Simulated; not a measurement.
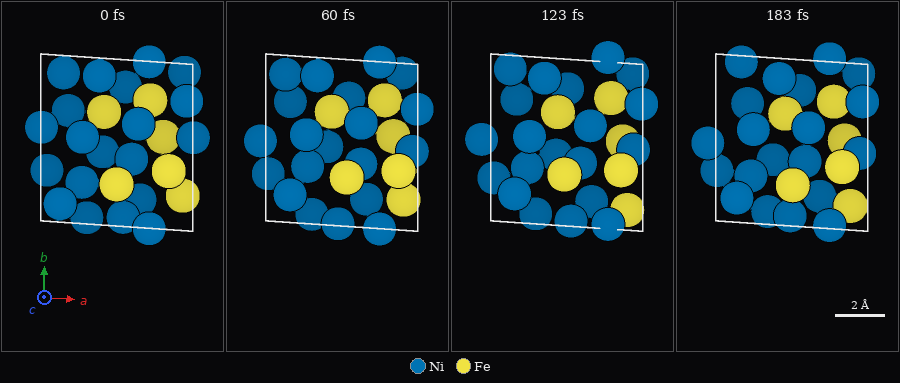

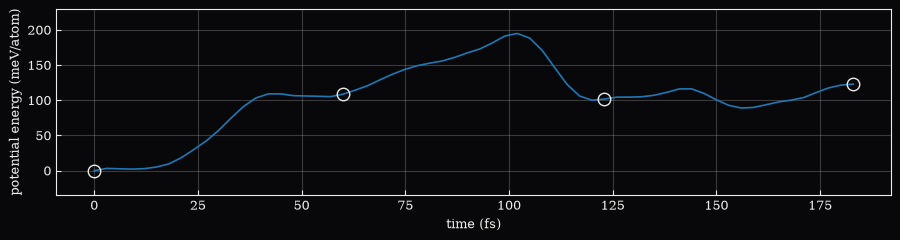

A Born-Oppenheimer molecular dynamics run of an amorphous cell of composition FeNi3 (24 atoms in the cell), 183 fs long. Frames and the history of the run. The picture is a spheres-only view of the simulation cell, seen along the c axis.

Theory: DFT PBE, scalar-relativistic, plane waves, PAW. Settings: plane-wave cutoff 420 eV; k-point mesh 1 × 1 × 1; Fermi-Dirac smearing 0.219 eV; volume 1.05 times that of the reference cell; set temperature 2540 K; time step 3 fs.

Describe the run.

Answer. Root-mean-square distances from the starting positions over the second half, with the common drift of all atoms taken out: Fe 0.46 Å, Ni 0.42 Å. Against the typical shortest distance between atoms in the first frame, about 2.2 Å these are large excursions, but over 183 fs one can't yet tell strong vibration from the start of diffusion. Over the second half the temperature averages 2281 K (spread ±400 K). The potential energy in the second half lies on average 122 meV per atom above the first frame. The mean pressure there is 4.7 GPa.

Limits of the set-up: the k-point mesh may be coarse for a cell with partly filled bands; the periodic images lie only 6.3 Å apart, so the values are limited by the cell's size.

The run took 6.6 min on 2 threads of Arm Neoverse V1, with other jobs on the host, peak memory 0.77 GiB.
